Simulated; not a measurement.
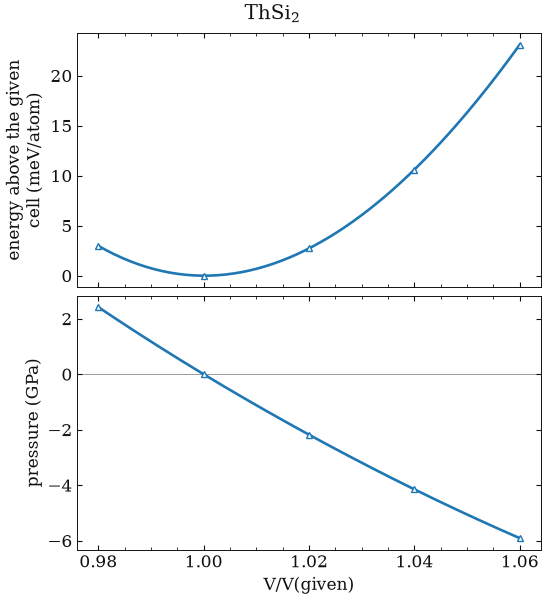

How it was computed, with an electronic-structure code: plane-wave density functional theory, PAW datasets, Gaussian smearing 0.05 eV: equation of state, the given zero-pressure cell scaled in volume with shape and atoms relaxed (as far as symmetry leaves them free). Level: PBE with D3(BJ), no spin polarisation. The state reached is without moments.

| setting | value |
| --- | --- |
| exact exchange fraction | 0 |
| fraction rule | fixed |
| exchange screening | 0 1/Å |
| wave cutoff | 420 eV |
| k mesh | 8×8×8 |

Cell as given: a = 7.697 Å, b = 7.697 Å, c = 7.697 Å, α = 149.19°, β = 149.19°, γ = 44.13°; 6 atoms.

Caption: Energy above the given cell and pressure against V/V(given) for ThSi₂, space group I4_1/amd (No. 141) (cell built by us, not taken from a database).

V(given) is 19.88 Å³/atom.

The energy above the given cell is 2.98 meV/atom at V/V(given) 0.98 and 23.10 meV/atom at 1.06; the lowest computed point is at V/V(given) 1.00 (0.00 meV/atom), and no other minimum shows. The pressure falls from 2.42 GPa at V/V(given) 0.98 to −5.91 GPa at 1.06, and changes sign near 1.00. The bulk modulus is 115 GPa. The bulk modulus pressure slope is 4.3. The gap on the k mesh is 0 eV.

Caveats: no spin-orbit coupling, which matters for these elements.

Cost: 5 of the runs behind this (inputs of 6 atoms) took 3.9 to 7.8 s of wall time each (median 4.3 s), on 8 threads of Arm Neoverse V1. Launch command: `dft run input.yaml --threads 8 --pin off --max-ram 12288MiB --backend cpu --events-out ev --progress --plain --runs-dir out`. The hosts were shared, so the times are rough. The program was a development build.
